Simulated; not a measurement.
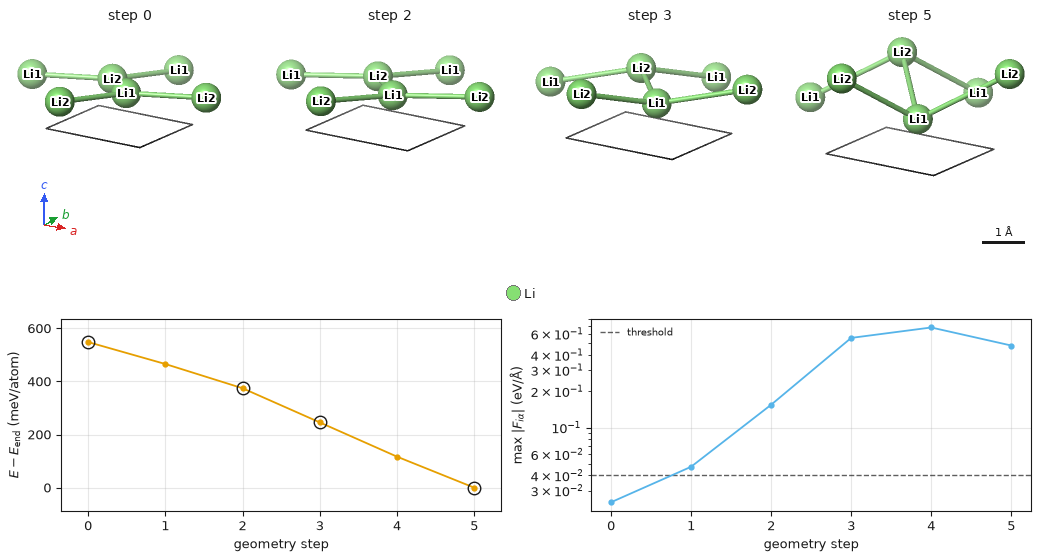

Frames of a relaxation of a free-standing layer of Li (a generated structure, set up in P-3m1) (coarse preliminary run), marked on the history of the run. A ball-and-stick model of the cell of the calculation, outlined in the plane, without the vacuum, seen slightly off an axis.

Theory: DFT PBE, scalar-relativistic, plane waves, PAW. (plane-wave cutoff 420 eV; k-point mesh 6 × 6 × 1; occupations gaussian; smearing width 0.1 eV; no spin polarisation; cell and atoms relaxed; force threshold 0.04 eV/Å; at most 70 steps)

### What happens along the run?

The run failed before the relaxation converged. After 5 geometry steps the energy has fallen by 548 meV per atom. Largest force component: 0.024 eV/Å at the start, 0.48 eV/Å at the end. The largest moves relative to the cell and the layer's centre, 0.62 Å, are those of Li1 and Li2. Li1 goes along the normal (−c). In the plane the drawn cell goes a 3.619 → 4.148 Å (+14.6 %), b 3.619 → 4.148 Å (+14.6 %). Among the contacts that change: Li1–Li2 2.089 → 2.705 Å. Among the angles between lasting bonds that change: Li2–Li1–Li2 120.0° → 100.1°. The program noted that it reset the height of the cell. The run took 6.1 s on 1 thread of Intel(R) Xeon(R) 6975P-C (Granite Rapids) (shared host), peak memory 0.41 GiB. From step 0 to 2: Li atoms move most (0.04 Å), energy −174 meV per atom. From step 2 to 3: Li atoms move most (0.19 Å), energy −129 meV per atom. From step 3 to 5: Li atoms move most (0.39 Å), energy −246 meV per atom.
